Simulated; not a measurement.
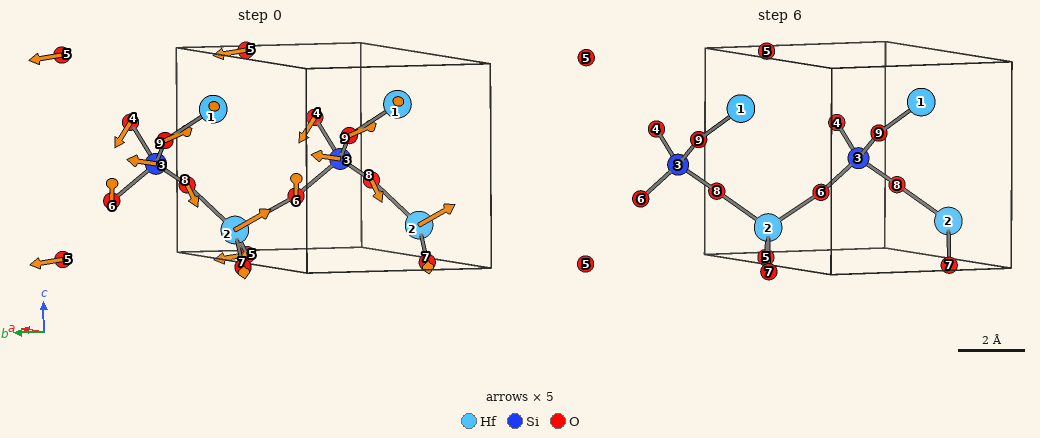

The structure of crystalline Hf$_{2}$SiO$_{6}$ (a generated structure, set up in P1) (coarse preliminary run) before (left) and after (right) a relaxation, at one scale. The orange arrows give the displacements (the part carried along by the change of the cell is left out), 5 times their true length.

A ball-and-stick model of the reduced cell, repeated 1 × 2 × 1 with one cell outlined, seen from a free direction. Lengths and directions refer to the drawn axes.

These are results of DFT PBE, scalar-relativistic, plane waves, PAW, not measurements. (plane-wave cutoff 420 eV; k-point mesh 4 × 4 × 2; occupations gaussian; smearing width 0.1 eV; no spin polarisation; cell and atoms relaxed; force threshold 0.025 eV/Å; at most 60 steps)

Summarise the run.

The largest moves relative to the cell, 0.29 Å, are those of Hf2 and O6. Hf2 goes along [1 −3 1]. By element the largest moves are Hf 0.29 Å, O 0.29 Å, Si 0.20 Å. The volume changes by −1.0 %, with a 5.807 → 5.741 Å (−1.1 %), b 5.864 → 5.752 Å (−1.9 %), c 6.353 → 6.410 Å (+0.9 %), α 89.0° → 89.9°, β 89.6° → 90.1°, γ 61.7° → 63.0°. Some distances before and after: Hf2–O7 1.667 → 1.949 Å, Hf2–O6 2.178 → 1.953 Å, Si3–O4 1.856 → 1.636 Å, Si3–O8 1.422 → 1.637 Å. Among the angles between lasting bonds that change: O5–Hf2–O6 82.6° → 107.6°, Hf1–O9–Si3 135.8° → 159.1°, O8–Si3–O9 126.5° → 109.5°. The space group, which depends on the tolerance, stays P1 (No. 1). Over 5 accepted moves (6 points after the start) the energy falls by 4.428 eV per cell of the calculation. Largest force component: 13 eV/Å at the start, 0.0057 eV/Å at the end. The pressure goes from 4.13 to −0.11 GPa. The SCF was repeated once at an unchanged geometry on a basis and grid sized afresh for the cell, which shifted the energy by 2.2 meV per cell of the calculation at most.

Timing: the PBE cell relaxation behind this (9 atoms in its input) needed 2.1 min of wall time on one thread of Intel Xeon at 2.7 GHz, with a peak memory of 0.52 GiB. Launch command: `dft run input.yaml --threads 1 --pin off --max-ram 2560MiB --backend cpu --events-out ev --progress --plain --runs-dir out`. The host was shared with other jobs. The program was a development build.
